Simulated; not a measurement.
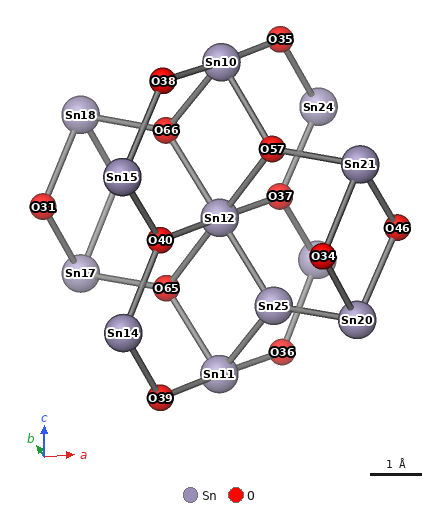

This is the input geometry for a relaxation of a defect cell of composition Sn$_{25}$O$_{47}$ (cell charge +3). The picture is a ball-and-stick view of the atoms within 4.2 Å of the atom that moves most (axes of the cell of the calculation (origin shifted)), seen slightly off an axis.

Method: DFT, PBEsol, PAW, plane waves.

Settings: plane-wave cutoff 420 eV; k-point mesh 1 × 1 × 1; mesh shifted by (0.25, 0.25, 0.25); collinear spin; atoms relaxed in a fixed cell; force threshold 0.03 eV/Å; at most 80 steps.

```
CELL_PARAMETERS angstrom
9.53809 0.00000 0.00000
0.00000 9.53809 0.00000
0.00000 0.00000 9.63630
ATOMIC_POSITIONS crystal
Sn 0.00049 0.00229 0.00044
Sn 0.00213 0.00257 0.33841
Sn 0.00203 0.00159 0.66785
Sn 0.00394 0.49737 0.00320
Sn 0.99751 0.49794 0.33530
Sn 0.99673 0.49700 0.66543
Sn 0.50769 0.99868 0.99969
Sn 0.49657 0.00221 0.33424
Sn 0.50090 0.00489 0.66954
Sn 0.50259 0.50142 0.99795
Sn 0.49817 0.50157 0.33547
Sn 0.49878 0.50057 0.66781
Sn 0.25067 0.25174 0.16196
Sn 0.25062 0.25079 0.49787
Sn 0.24887 0.25216 0.82901
Sn 0.24743 0.74857 0.16709
Sn 0.25014 0.74930 0.49743
Sn 0.24987 0.74985 0.83457
Sn 0.75369 0.24852 0.16564
Sn 0.74461 0.25322 0.50268
Sn 0.75032 0.24966 0.83368
Sn 0.74965 0.75264 0.16508
Sn 0.75049 0.75606 0.50195
Sn 0.75129 0.74641 0.82961
Sn 0.59538 0.40281 0.50123
O 0.15564 0.15012 0.99770
O 0.15426 0.15586 0.33317
O 0.14834 0.15659 0.66808
O 0.15352 0.65322 0.00312
O 0.14918 0.65705 0.33332
O 0.15295 0.65216 0.66884
O 0.65079 0.15159 0.99762
O 0.65426 0.15151 0.32966
O 0.65448 0.15565 0.66673
O 0.65380 0.65345 0.00107
O 0.65761 0.65305 0.33639
O 0.65317 0.65571 0.66651
O 0.35104 0.34788 0.00455
O 0.34572 0.34553 0.33178
O 0.34608 0.34834 0.66587
O 0.34945 0.84714 0.99908
O 0.34639 0.84434 0.33204
O 0.34678 0.85045 0.66550
O 0.84465 0.34385 0.99798
O 0.84498 0.34704 0.33161
O 0.84596 0.34591 0.67062
O 0.84876 0.84453 0.00032
O 0.84726 0.84808 0.33535
O 0.84403 0.84604 0.66482
O 0.09688 0.40882 0.16629
O 0.09792 0.40097 0.49849
O 0.10003 0.39953 0.83267
O 0.09610 0.90249 0.16545
O 0.09888 0.90389 0.49896
O 0.09419 0.90150 0.83209
O 0.59573 0.40138 0.16707
O 0.59232 0.40498 0.83411
O 0.59524 0.90059 0.16818
O 0.59838 0.90357 0.49850
O 0.60038 0.90325 0.83078
O 0.40279 0.09679 0.16906
O 0.39877 0.09756 0.50064
O 0.40149 0.09706 0.83565
O 0.40211 0.59711 0.16475
O 0.40391 0.59842 0.49761
O 0.40291 0.59775 0.83312
O 0.90370 0.09728 0.16612
O 0.90569 0.09295 0.50013
O 0.90282 0.09847 0.83438
O 0.89754 0.59779 0.16861
O 0.90376 0.59576 0.49994
O 0.90126 0.59626 0.83619
```

> What does the optimiser find from here?

After 22 geometry steps the energy has fallen by 19.020 eV per cell of the calculation. Largest force component: 18 eV/Å at the start, 0.026 eV/Å at the end. Sn12 moves most: 2.04 Å along −a. Largest moves by element: Sn 2.04 Å, O 0.37 Å. The lattice vectors keep their values. Some distances before and after: Sn12–O37 2.088 → 3.877 Å, Sn12–O31 3.602 → 2.021 Å, Sn12–O57 2.048 → 3.594 Å, Sn25–O57 3.208 → 2.030 Å. New near contacts form, among them: Sn12–O31 (3.60 → 2.02 Å), Sn25–O37 (2.94 → 2.01 Å), Sn25–O57 (3.21 → 2.03 Å). Near contacts open, among them: Sn12–O37 (2.09 → 3.88 Å), Sn12–O57 (2.05 → 3.59 Å). Among the angles between lasting bonds that change: Sn12–O65–Sn17 128.4° → 94.2°, Sn12–O66–Sn18 129.6° → 95.5°, Sn12–O40–Sn15 129.2° → 97.4°. The program noted that the starting moments weren't kept. The run took 20 s on 1 × NVIDIA GB200 with 8 threads of Arm Neoverse-V2, peak memory 2 GiB.

After the run, drawn alike:

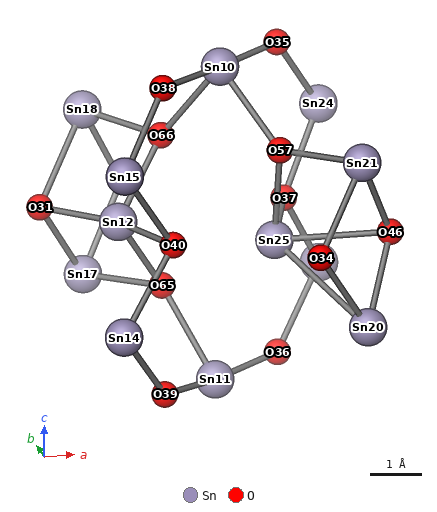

Limits of the set-up: the cell is charged, on a uniform background, and energies carry no finite-size correction.
